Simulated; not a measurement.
## Single-point calculation of SnO

SnO (I-4m2, 2 atoms in the cell), computed with DFT, r2SCAN, plane waves, PAW, no spin polarisation.

The structure was built on a prototype by a generator. The geometry comes from this level: r2SCAN (a point of a series of strains). It belongs to a series of runs on one base structure; here: biaxial_xy strain +4.5%.

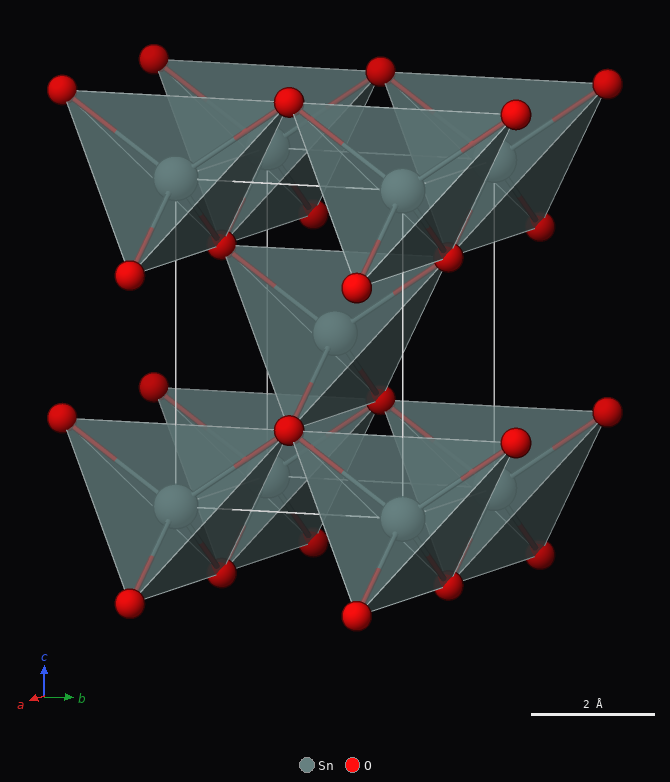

Fig. 1: The structure (polyhedral view of the cell 2 times as large as that of the calculation, set on its symmetry axes, seen slightly off an axis; polyhedra are completed across the faces of the cell).

### Input file
```yaml
crystal:
  lattice:
    - [0.0, 2.8292719262, 2.7082147278]
    - [2.8292719262, 0.0, 2.7082147278]
    - [2.8292719262, 2.8292719262, 0.0]
  atoms:
    - { symbol: Sn, position: [0.0, 0.0, 0.0] }
    - { symbol: O, position: [0.25, 0.25, 0.25] }
kpoints:
  mp_grid: { grid: [8, 8, 8] }
  band_path:
    path:
      - [0.0, 0.0, 0.0]
      - [-0.5, -0.5, 0.0]
      - [-0.375, -0.375, 0.25]
      - [-0.375, 0.0, 0.375]
      - [0.0, 0.0, 0.5]
      - [-0.5, -0.25, 0.25]
      - [-0.5, -0.4, 0.1]
    npoints: 1
hamiltonian:
  xc: r2scan
scf:
  occupations: { method: fermi_dirac, width: 0.02 }
  n_extra_bands: 4
output:
  forces: true
  stress: true
  eigenvalues: true
  write_density: true
  write_potential: true
  elf: true
  volumetric_format: npy
```

Machine: 4 threads of an x86-64 CPU, shared host.

Launched with:
```bash
dft run input.yaml --threads 4 --pin off --max-ram 3686MiB --backend cpu --events-out ev --progress --plain --runs-dir out
```

### The program's output
```
scf.n_extra_bands = 4 over 10 filled bands (N_el = 20.0): the run solves 14 bands
Engine: dft, x86_64-unknown-linux-gnu
Pseudopotentials: kind: paw
Pseudopotential: Sn, paw, valence charge 14, recommended cutoff 500 eV (meta_gga), Sn.paw
Pseudopotential: O, paw, valence charge 6, recommended cutoff 500 eV (meta_gga), O.paw
Functional definition: r2SCAN
  parameter k0 = 0.174
  parameter k1 = 0.065
  parameter a1 = 4.9479
  exchange = r2scan_x(k0 = k0, k1 = k1, a1 = a1)
  correlation = r2scan_c
Crystal: 2 atoms, lattice volume = 43.357 Å³
Basis set: ecut = 500 eV, 1097 PW (Γ), exchange–correlation on 120×120×120 points (64 copies of the dense FFT grid, shifted against one another)
Bands: 14, of which v1, the nominal top of the filled ones, is band 10 counted from 1 (9 counted from 0)
Symmetry: 8 space group operations
Space group: I-4m2 (ITA 119), of the structure as read, at distance tolerance 3.5e-5 Å
k-points: 59 of 512 (time reversal used)
Non-local potential: Sn, projectors of the file, l = 0: 2, l = 1: 2, l = 2: 2, l = 3: 2
Non-local potential: O, projectors of the file, l = 0: 2, l = 1: 2, l = 2: 1
PAW form: soft (Blöchl's): semilocal exchange-correlation on the pseudo side does not see the compensation charge
PAW frozen core: Sn, regenerated for the run's functional (the file was generated under x = pbe(κ = 0.804, μ = 0.2195149727645171), c = pbe(β = 0.06672455060314922))
PAW frozen core: O, regenerated for the run's functional (the file was generated under x = pbe(κ = 0.804, μ = 0.2195149727645171), c = pbe(β = 0.06672455060314922))
PAW one-centre angular grid: Sn, 590 points (default); XC on 249 of its mesh's 2787 points in the sphere
PAW one-centre angular grid: O, 302 points (default); XC on 160 Gauss nodes
Initial density: superposition of atomic densities (neutral atoms: chi_scale 0, normalization atom), corrected by the library's trained network
Initial wavefunctions: pseudopotential atomic-orbital guess
Functional: x = r2scan, c = r2scan; τ floored in thin density (d = 2e-4 eV/Å³)
SCF iter   1: F=—  HF=-6605.983741 eV  |F-HF|=—  |Δ(HF+E_count)|=         —  Δρ=5.65e-3  dr2=1.38e-2  dr2_τ=2.58e-2  ethr=1.77e-3  ⟨swp⟩=6.0  Hψ=4811  notcnv=0
preconditioner: auto → none  [insulator: Δε(μ)=0.053 eV  Ē_g=19.544 eV  σ=0.020 eV  W_gap=0.58  n_scr=14 (ndim 8)  ℏωp=25.2 eV  f_vac=0.039  D(μ)=0.30/eV (n_scr^D=0)  ε∞_Penn≈2.7]
SCF iter   2: F=—  HF=-6606.003770 eV  |F-HF|=—  |Δ(HF+E_count)|=   2.00e-2  Δρ=5.01e-3  dr2=5.93e-3  dr2_τ=1.21e-3  ethr=6.89e-5  ⟨swp⟩=3.4  Hψ=2213  notcnv=0
SCF iter   3: F=—  HF=-6606.003085 eV  |F-HF|=—  |Δ(HF+E_count)|=   6.85e-4  Δρ=2.02e-3  dr2=2.25e-3  dr2_τ=1.58e-4  ethr=2.97e-5  ⟨swp⟩=2.0  Hψ=1352  notcnv=0
SCF iter   4: F=—  HF=-6606.002766 eV  |F-HF|=—  |Δ(HF+E_count)|=   3.20e-4  Δρ=7.91e-4  dr2=1.70e-4  dr2_τ=1.09e-5  ethr=1.12e-5  ⟨swp⟩=2.1  Hψ=1059  notcnv=0
SCF iter   5: F=—  HF=-6606.002758 eV  |F-HF|=—  |Δ(HF+E_count)|=   7.04e-6  Δρ=2.70e-4  dr2=1.38e-5  dr2_τ=1.48e-6  ethr=8.48e-7  ⟨swp⟩=2.5  Hψ=1382  notcnv=0
SCF iter   6: F=—  HF=-6606.002760 eV  |F-HF|=—  |Δ(HF+E_count)|=   1.62e-6  Δρ=6.01e-5  dr2=8.59e-7  dr2_τ=4.20e-8  ethr=6.92e-8  ⟨swp⟩=2.4  Hψ=1337  notcnv=0
SCF iter   7: F=-6606.002760 eV  HF=-6606.002760 eV  |F-HF|=8.89e-9  |Δ(HF+E_count)|=   3.31e-7  Δρ=1.08e-5  dr2=4.55e-8  dr2_τ=1.04e-9  ethr=5.00e-10  ⟨swp⟩=6.8  Hψ=5175  notcnv=0
SCF 1 converged in 7 iterations: F = -6606.002760 eV  dr2 = 4.55e-8
  greatest PAW one-centre occupation: 0.992 electrons in one spin orbital (limit 2), on the Sn atom at site 0 (counted from 0), in its partial waves of l = 2
```

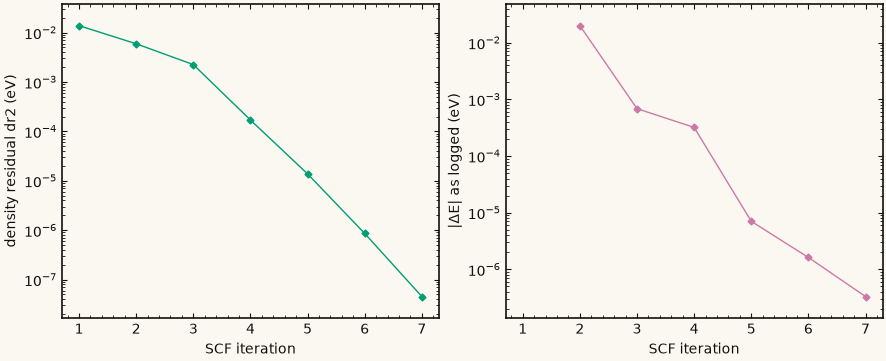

Fig. 2: Convergence of the self-consistent field: density residual dr2 and size of the energy change against the SCF iteration. The residual falls at every step.

```
NSCF: frozen V_eff on 7 k-points
SCF converged after 7 iterations
Free energy (F): -6606.002760 eV
Harris-Foulkes:  -6606.002760 eV  (|F-HF|=8.89e-9)
Internal energy: -6606.002358 eV  (E = F + TS)
E sigma→0 (E₀):  -6606.002559 eV
Entropy (-TS):   -0.000402 eV (-0.201 meV/atom)
Fermi energy:    7.244105 eV
--- Per-component energies (eV) ---
  E_band       = -150.786151
  E_kinetic    = 357.271957
  E_local      = -1403.542430  (includes V_loc(G=0)·N_el)
  E_nonlocal   = 13.804204
  E_hartree    = 735.287846
  E_xc         = -447.938770
  E_vxc        = -209.773500  (∫ρ·V_xc dr)
  E_paw        = -4314.028878  (= ΣΔE_a)
  E_vpaw       = -392.757043  (= ΣTr[D̂ρ^β])
  E_aug_tail   = 0.000954  (compensation charges beyond the density's cutoff)
  E_vtau       = 13.638144  (kinetic-family band-sum trace: ∫τ·v_τ [+ j·A + Jᵃ·Aᵃ] dr)
  E_ewald      = -1547.560621
  E_core_change = 0.703379  (= ΣΔE_core)
  E_smearing   = -0.000402  (= −TS)
  E_closure    = 0.000000  (closes the sum)
  Σ components = -6606.002760   (vs F -6606.002760, Δ=0.00e0)
--- Forces (eV/Å), atoms counted from 1 ---
  atom   1  Sn    -0.00000000    -0.00000000     0.00000000
  atom   2  O      0.00000000     0.00000000     0.00000000
  max |Σ_I F_I| component: 0.00e0 eV/Å
--- Stress (GPa, compression-positive) ---
       -5.363147       0.000000       0.000000
        0.000000      -5.363147       0.000000
       -0.000000       0.000000      -4.896927
  P = ⅓ Tr σ = -5.2077 GPa (-52.077 kbar)
--- Band table (eV; the first three rows and the last of 59) ---
  k-point 0: bands = ["-15.1404", "-15.1404", "-15.1262", "-15.1099", "-15.1086", "-12.1364", "0.9686", "3.8473", "3.8473", "3.9623", "11.6906", "11.8355", "11.8355", "16.2135"]
  k-point 1: bands = ["-15.1511", "-15.1370", "-15.1265", "-15.1097", "-15.1078", "-12.0719", "0.7280", "3.7794", "3.8584", "4.1315", "10.9751", "11.8509", "11.8743", "16.9834"]
  k-point 2: bands = ["-15.1826", "-15.1321", "-15.1245", "-15.1056", "-15.1027", "-11.9122", "0.2274", "3.6231", "3.7352", "4.5701", "9.8717", "11.9016", "12.0159", "16.5759"]
  k-point 58: bands = ["-15.2761", "-15.1328", "-15.0898", "-15.0898", "-15.0890", "-11.5142", "-0.0821", "2.6965", "2.6965", "6.9190", "6.9991", "12.4129", "12.4129", "13.0980"]
```

### File bands.tsv
```
# k_distance	band_0	band_1	band_2	band_3	band_4	band_5	band_6	band_7	band_8	band_9	band_10	band_11	band_12	band_13
# fermi_ev = 7.244105
# lock_threshold_ev = 1e-6
# [0, 0, 0] at k_distance = 0.000000
# [-0.5, -0.5, 0] at k_distance = 1.160023
# [-0.375, -0.375, 0.25] at k_distance = 1.552605
# [-0.375, 0, 0.375] at k_distance = 2.237736
# [0, 0, 0.5] at k_distance = 2.922867
# [-0.5, -0.25, 0.25] at k_distance = 3.725771
# [-0.5, -0.4, 0.1] at k_distance = 4.058888
# levels_relative_to = fermi_ev
# free_energy_ev = -6606.002760
# largest_residual_norms_ev = 3.989e-4 3.244e-4 3.802e-4 3.887e-4 4.176e-4 2.235e-4 8.701e-4 9.113e-4 1.097e-3 1.343e-3 1.292e-3 1.259e-3 5.392e-4 1.591e-3
0.000000	-22.384552	-22.384552	-22.370268	-22.353956	-22.352662	-19.380466	-6.275533	-3.396800	-3.396800	-3.281756	4.446485	4.591415	4.591415	8.969358
1.160023	-22.520225	-22.376921	-22.333867	-22.333867	-22.333076	-18.758259	-7.326198	-4.547646	-4.547646	-0.325149	-0.245009	5.168777	5.168777	5.853930
1.552605	-22.500503	-22.370453	-22.346752	-22.342388	-22.338173	-18.774052	-7.322382	-5.015156	-4.323977	-0.404092	0.995821	3.633982	5.013376	6.930301
2.237736	-22.499865	-22.365835	-22.347539	-22.344393	-22.336904	-18.795980	-7.480228	-5.022146	-4.172783	-0.284264	1.073759	3.478613	5.211261	7.208393
2.922867	-22.470984	-22.375970	-22.371126	-22.337184	-22.332748	-18.918538	-7.636611	-3.826694	-3.677678	-2.300033	1.904496	4.560409	4.853059	8.791193
3.725771	-22.497389	-22.366853	-22.358795	-22.342828	-22.332207	-18.768904	-7.355888	-4.784375	-4.762575	-0.026380	1.647057	2.587760	4.793896	7.765113
4.058888	-22.513162	-22.374457	-22.341910	-22.335892	-22.333080	-18.758965	-7.311865	-4.650918	-4.638278	-0.230130	0.181279	4.457473	4.948275	6.443451
```

### File rho_z.tsv
```
# z_ang	rho[e/angstrom^3]
# format = dft-planar-average/11
# lattice	0.000000000	2.829271926	2.708214728
# lattice	2.829271926	0.000000000	2.708214728
# lattice	2.829271926	2.829271926	0.000000000
# sites	2
# site	50	0.000000000	0.000000000	0.000000000
# site	8	1.414635963	1.414635963	1.354107364
0.000000	1.026689e0
0.133373	1.016241e0
0.266746	9.485972e-1
0.400119	8.615253e-1
0.533493	7.883488e-1
0.666866	7.404382e-1
0.800239	7.083997e-1
0.933612	6.747868e-1
1.066985	6.253118e-1
1.200358	5.532623e-1
1.333732	4.609668e-1
1.467105	3.600576e-1
1.600478	2.669193e-1
1.733851	1.937392e-1
1.867224	1.425645e-1
2.000597	1.085753e-1
2.133971	8.705315e-2
2.267344	7.507282e-2
2.400717	7.055060e-2
2.534090	7.267760e-2
2.667463	8.179210e-2
2.800836	9.949521e-2
2.934209	1.294974e-1
3.067583	1.777297e-1
3.200956	2.518415e-1
3.334329	3.587496e-1
3.467702	4.998550e-1
3.601075	6.654161e-1
3.734448	8.308596e-1
3.867822	9.614793e-1
```

### File v_z.tsv
```
# z_ang	v_es[eV]	v_tot[eV]
# format = dft-planar-average/11
# xc	r2scan
# density_cutoff_ev	2000
# datasets	Sn=:simpson_from_first_knot:soft:shift=0	O=:simpson_from_first_knot:soft:shift=0
# lattice	0.000000000	2.829271926	2.708214728
# lattice	2.829271926	0.000000000	2.708214728
# lattice	2.829271926	2.829271926	0.000000000
# sites	2
# site	50	0.000000000	0.000000000	0.000000000
# site	8	1.414635963	1.414635963	1.354107364
0.000000	6.241477e0	-7.003524e0
0.133373	5.901228e0	-7.627852e0
0.266746	4.883385e0	-8.702116e0
0.400119	3.519337e0	-9.934214e0
0.533493	2.257056e0	-1.090170e1
0.666866	1.357877e0	-1.140950e1
0.800239	1.011190e0	-1.130012e1
0.933612	1.331507e0	-1.045401e1
1.066985	2.261475e0	-9.032470e0
1.200358	3.591489e0	-7.243609e0
1.333732	5.050635e0	-5.222004e0
1.467105	6.433994e0	-3.151527e0
1.600478	7.713434e0	-1.113870e0
1.733851	8.868346e0	7.945901e-1
1.867224	9.658026e0	2.279831e0
2.000597	9.904000e0	3.106954e0
2.133971	9.853235e0	3.369898e0
2.267344	9.653268e0	3.260924e0
2.400717	9.291458e0	2.970488e0
2.534090	8.781332e0	2.462560e0
2.667463	8.076259e0	1.599935e0
2.800836	7.147840e0	3.665083e-1
2.934209	6.104926e0	-1.181559e0
3.067583	5.169757e0	-2.788444e0
3.200956	4.554352e0	-4.155718e0
3.334329	4.367805e0	-5.171861e0
3.467702	4.591227e0	-5.834662e0
3.601075	5.089052e0	-6.231448e0
3.734448	5.664443e0	-6.464530e0
3.867822	6.095234e0	-6.671715e0
```

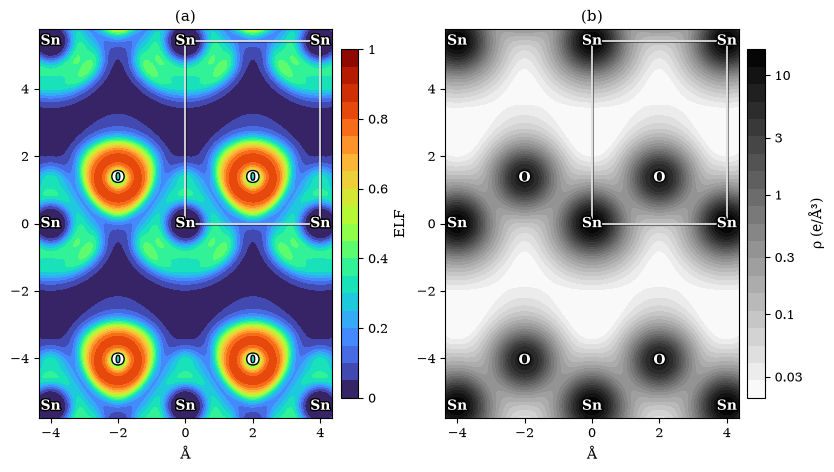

Fig. 3: (a) electron localisation function; (b) valence pseudo-density on the (100) plane of the conventional cell. The plane passes through Sn and O nuclei. Sn–O (2.42 Å): ρ is about 0.33 e/Å³ halfway; the ELF is about 0.20 at the midpoint. Away from the nuclei the density in this plane falls to 0.01 e/Å³ at its lowest. The fields are those of the smooth PAW valence density.

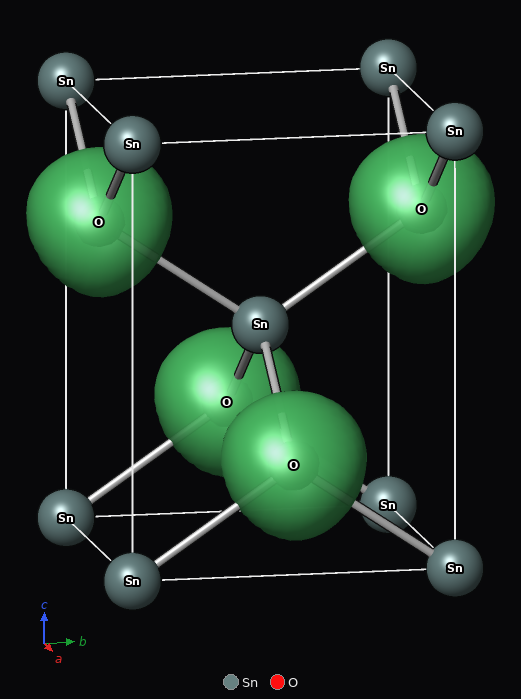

Fig. 4: Isosurface of the ELF at 0.65 (green), seen slightly off an axis. Core shells and regions of very low density are left out. Sticks mark near contacts. The outline is the cell set on symmetry axes. Profiles from the grid: Sn–O (2.42 Å): the ELF is about 0.20 at the midpoint.

### Summary

| quantity | value |
| --- | --- |
| outcome | converged |
| space group (tolerance 0.01 Å) | I-4m2 (119) |
| electrons treated | 20 |
| free energy | −6606.0028 eV |
| Fermi energy | 7.244 eV |
| band gap | none (metallic) |
| pressure | −5.21 GPa |
| largest force (length of the vector) | under 0.001 eV/Å |
| wall time | 11 s (CPU time 20 s) |
| peak memory | 0.51 GiB |

### Remarks

The cell is under a tension of 5.2 GPa at this level, so it is not at its volume of zero pressure.
